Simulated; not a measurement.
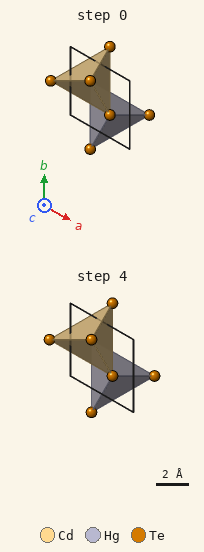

The structure of crystalline CdHg2Te3 (a generated structure, set up in P6_3mc) (coarse preliminary run) before (top) and after (bottom) a relaxation, at one scale.

Style: polyhedral. Shown: the cell of the calculation, along the c axis.

Level of theory: DFT PBE, scalar-relativistic, plane waves, PAW. (plane-wave cutoff 420 eV; k-point mesh 6 × 6 × 1; occupations gaussian; smearing width 0.1 eV; no spin polarisation; cell and atoms relaxed; force threshold 0.04 eV/Å; at most 70 steps)

What changed between the two?

The energy falls by 174 meV per atom in 3 accepted moves (4 points after the start). Largest force component: 0.14 eV/Å at the start, 0.0076 eV/Å at the end. Pressure: 10.54 GPa at the start and 0.05 GPa at the end. At 1 point the geometry stayed and the basis and grid were re-selected for the new cell (energy shift of 1.2 meV per atom at most each time). The largest moves relative to the cell, 0.014 Å, are those of Te atoms. By element the largest moves are Te 0.014 Å, Hg 0.006 Å, Cd 0.006 Å. The drawn cell changes as follows: a = b 4.402 → 4.690 Å (+6.5 %), c 21.667 → 23.082 Å (+6.5 %); the volume changes by +20.9 %. Near-neighbour distances that change, for instance: Hg–Te 2.703 → 2.887 Å, Cd–Te 2.703 → 2.876 Å. The space group stays P6_3mc (No. 186). The run took 110 s on 1 thread of Intel(R) Xeon(R) 6975P-C (Granite Rapids) (shared host), peak memory 0.94 GiB.
